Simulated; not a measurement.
System: GdRh, space group Pm-3m (No. 221) (cell built by us, not taken from a database).

Structure:
```yaml
crystal:
  lattice:
    - [3.43500, 0.00000, 0.00000]
    - [0.00000, 3.43500, 0.00000]
    - [0.00000, 0.00000, 3.43500]
  atoms:
    - { symbol: Gd, position: [0.00000, 0.00000, 0.00000] }
    - { symbol: Rh, position: [0.50000, 0.50000, 0.50000] }
```

Computed with an electronic-structure code: plane-wave density functional theory, PAW datasets, Gaussian smearing 0.05 eV: exchange couplings of a collinear magnet by the force theorem, energy is minus the sum of J e_i.e_j over ordered pairs of unit vectors (each pair twice, positive J parallel). Level: PBE, collinear spin. Hubbard U_eff: Gd 4 eV. The state reached is ferromagnetic.

- PAW set: soft_2
- wave cutoff: 420 eV
- k mesh: 8×8×8

Describe the result: the exchange couplings J of atom 1 (Gd) to its nearest 10 shells of magnetic neighbours. The cases: 3.44 Å; 4.86 Å; 5.95 Å; 6.87 Å; 7.68 Å; 8.41 Å; 9.72 Å; 10.30 Å 1; 10.30 Å 2; 10.86 Å.

The nearest shell has J = 0.436 meV, which favours parallel moments. The least value, −0.005 meV, is that of 10.30 Å 2, and the largest, 0.436 meV, that of 3.44 Å. The partner atom is 1 in every case.

```csv
neighbour shell,exchange coupling J (meV),number of such neighbours,partner atom
3.44 Å,0.436,6,1
4.86 Å,-0.003,12,1
5.95 Å,0.057,8,1
6.87 Å,0.005,6,1
7.68 Å,0.029,24,1
8.41 Å,0.039,24,1
9.72 Å,0.043,12,1
10.30 Å 1,0.079,6,1
10.30 Å 2,-0.005,24,1
10.86 Å,0.018,24,1
```

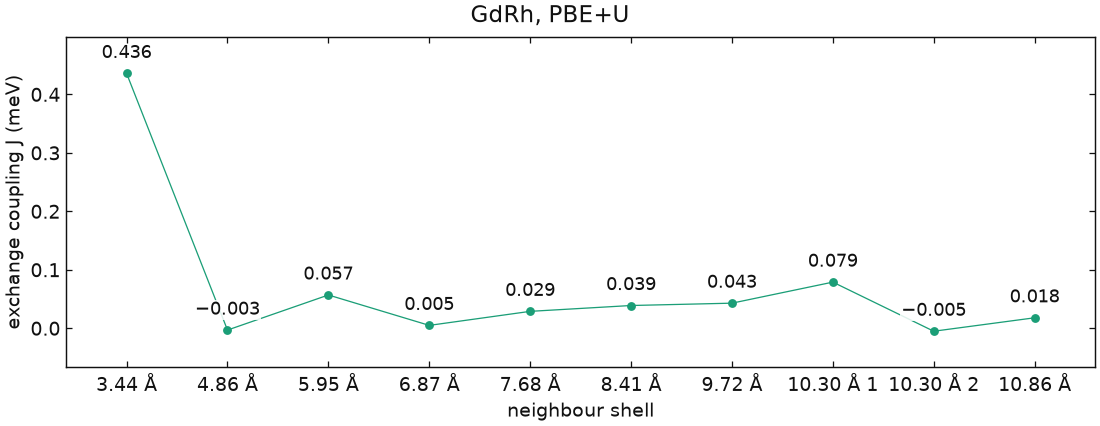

Keep in mind: a known weakness of the program can leave such a cell on a higher state; couplings not converged in the mesh; filled bands differ between k-points; no spin-orbit coupling, which matters for these elements; not tested for a lower state; state of the open shells carried from another run.

The run behind this (2 atoms in its input, 2 SCF iterations) took 50 s on 4 threads of Intel Xeon Platinum 8375C (Ice Lake), with a peak memory of 1.4 GiB. The command was `dft run input.yaml --threads 4 --pin off --max-ram 9216MiB --backend cpu --events-out ev --progress --plain --runs-dir out`. The host was shared, so the time is rough. The program was a development build.
